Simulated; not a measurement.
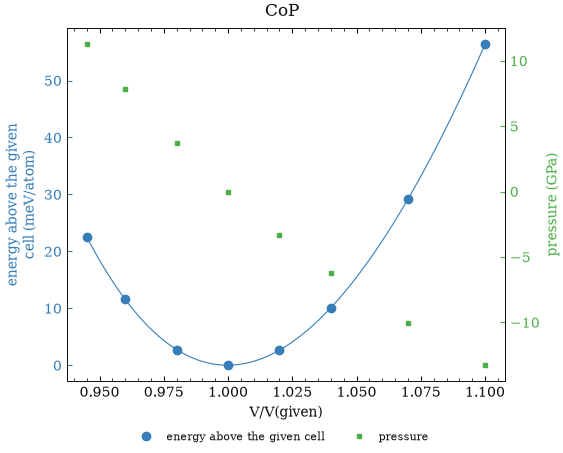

The plot gives the computed energy above the given cell and pressure against V/V(given) for CoP, space group Fm-3m (No. 225) (cell built by us, not taken from a database).

Structure:
```yaml
crystal:
  lattice:
    - [0.00000, 2.31001, 2.31001]
    - [2.31001, 0.00000, 2.31001]
    - [2.31001, 2.31001, 0.00000]
  atoms:
    - { symbol: Co, position: [0.50000, 0.50000, 0.50000] }
    - { symbol: P, position: [0.00000, 0.00000, 0.00000] }
```

Method: plane-wave density functional theory, PAW datasets, Gaussian smearing 0.05 eV: equation of state, the given cell scaled in volume with shape and atoms relaxed at each volume (as far as symmetry leaves them free); third-order Birch-Murnaghan fit. Level: PBE, collinear spin. The state reached is without moments.

- PAW set: soft_2
- wave cutoff: 420 eV
- k mesh: 12×12×12

V(given) is 12.33 Å³/atom.

**What equilibrium volume and bulk modulus follow from the curve?**

A third-order Birch–Murnaghan fit gives V0 = 12.32 Å³/atom, B0 = 175 GPa and B′ = 4.7.

**How does the pressure vary with V/V(given)?**

It falls from 11.3 GPa at V/V(given) 0.945 to −13.3 GPa at 1.100, and changes sign near 1.000.

**Is there a gap?**

No, the levels on the k mesh show a metal at every point.

Caveats: in some of the runs the starting moments died away.

Timing: 8 of the runs behind this (inputs of 2 atoms) needed 3.5 to 16 s of wall time each (median 4 s), on 2 threads of Arm Neoverse V1. Launch command: `dft run input.yaml --threads 2 --pin off --max-ram 2662MiB --backend cpu --events-out ev --progress --plain --runs-dir out`. The hosts were shared, so the times are rough. The program was a development build.
